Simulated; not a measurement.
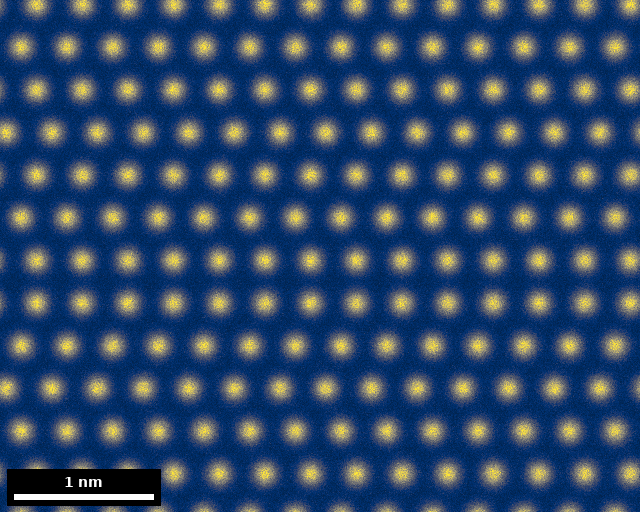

Dark-field STEM-like image of Sm (P6_3/mmc, No. 194) along [100]. Simulated incoherent Z contrast: every atom adds Z^1.7 spread by a probe of 1.30 Å full width; channelling and multiple scattering are left out. The probe carries 25 % of its weight in a tail 2.5 times as wide. Shot noise was added.

One planar defect was built into the perfect crystal by geometry alone, without relaxation. Host structure: the geometry relaxed at fixed volume with the program, DFT r2SCAN, scalar-relativistic, plane waves, PAW; the starting structure was generated, so it need not be a known form of this composition.

### Where does the periodic pattern break, and how?

A planar fault (a stacking fault) runs horizontally about 20 Å below the top edge. The part above it is shifted along the boundary by 1/3 of the 3.28 Å repeat of the rows (1.1 Å to the right, the same as 2.2 Å to the left); both parts keep the same orientation.

Timing: the r2SCAN fixed-volume relaxation behind this (4 atoms in its input) took 4.1 min on 4 threads (processor not recorded). The program was a development build.
